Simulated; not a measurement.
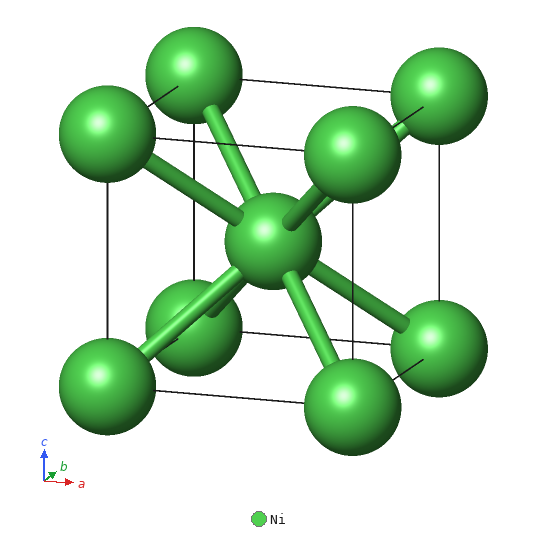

Structure drawing (ball-and-stick), viewed slightly off an axis. The edges of the conventional unit cell are marked. Cell: a = 2.89 Å, b = 2.89 Å, c = 2.89 Å, α = 90.00°, β = 90.00°, γ = 90.00°.

The geometry is that of a generated cell, made by putting these elements into a known structure type (the compound may or may not exist in this form), without relaxation. It went into a calculation with the program.

Question: What is this?

Answer: The element is nickel. It takes space group Im-3m (No. 229) on a body-centred cubic lattice. It belongs to the family called body-centred cubic (W type). The cell holds two atoms. Around each Ni lie eight Ni in a cubic arrangement at about 2.5 Å. The bonds build a three-dimensional framework.

Method used: DFT, PAW plane waves, r2SCAN. It ran with E_cut = 500 eV, k-points about 0.36 Å⁻¹ apart, Fermi-Dirac smearing of 0.1 eV, collinear spins.

Question: Which atoms carry magnetic moments in this run, and how do they order?

Answer: The state reached is ferromagnetic. Sizes: Ni 0.8 μB; net moment 1.4 μB in the run's cell of 2 atoms.

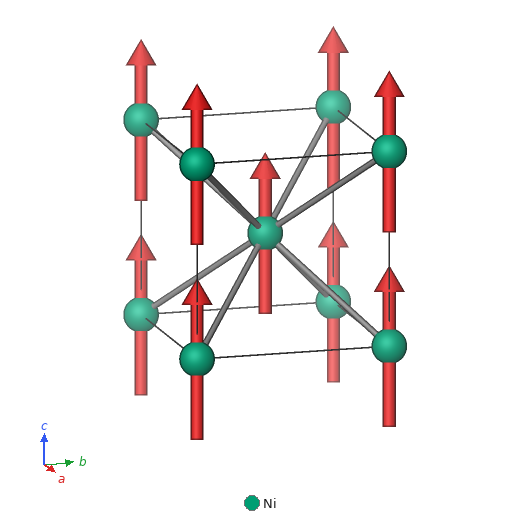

Site moments above 0.25 μB as arrows, small induced ones on non-metal atoms left out (red along the largest or up, blue against, purple across). The run's cell of 2 atoms is drawn, so axes and origin can differ from the first picture.

Question: Is the electronic structure metallic or gapped?

Answer: A metal: bands cross the Fermi level.

Question: Has the structure come to rest?

Answer: No. All forces vanish to within 0.01 eV/Å. The pressure is -21.1 GPa, so the cell would contract.

The run behind this (2 atoms in its input) needed 72 s of wall time on one thread (processor not recorded). The program was a development build.
